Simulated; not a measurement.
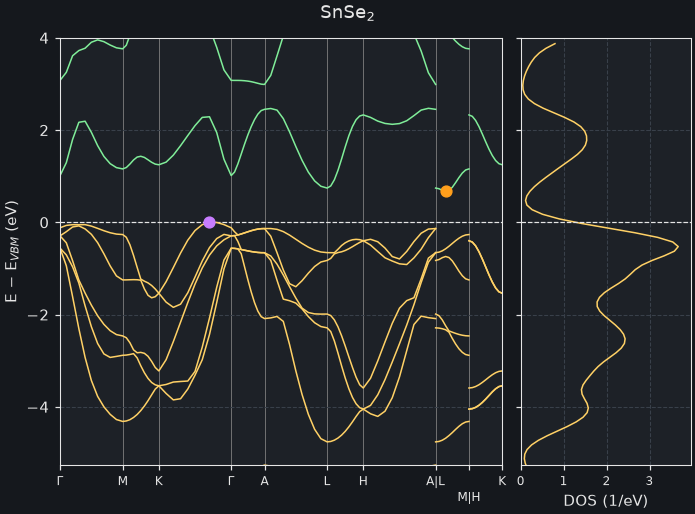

Band structure and density of states of CdI2-type SnSe₂, space group P-3m1 (No. 164), 3 atoms in the cell, relaxed with r2SCAN+rVV10 (a = 3.825 Å, c = 6.227 Å (hexagonal axes)). PBE, built-in PAW set, no spin polarisation, no spin-orbit coupling, 12×12×4 k mesh, 420 eV cutoff, Fermi-Dirac smearing of 0.02 eV. Energies are counted from the top of the valence band. The DOS curve is built from the levels of the k mesh with Gaussians 0.55 eV wide, which also blur the band edges; ripples of that width can come from the mesh.

The material is gapped. The gap along this path is 0.67 eV and indirect, from the valence-band top between K and Γ to the conduction-band bottom between L and M; the smallest direct gap is 1.13 eV, at Γ. At L the lowest conduction band lies only 0.07 eV higher. The top valence band spans 1.5 eV and the lowest conduction band 1.8 eV. The direct gaps are 2.73 eV at H, 1.40 eV at L and 2.58 eV at A. Within the window shown, the tallest peak of the filled states lies 0.5 eV under the valence-band top, at about 3.7 states per eV and cell.

Spin-orbit coupling is left out, which matters for Sn and Se. LDA, GGA and most meta-GGA functionals understate gaps.

Time and hardware: the PBE band structure behind this (3 atoms in its input) took 3.4 s of wall time on 4 threads of Arm Neoverse V1. The command was `dft run input.yaml --threads 4 --pin off --max-ram 7372MiB --backend cpu --events-out ev --progress --plain --runs-dir out`. The host was shared, so the time is rough. The program was a development build.
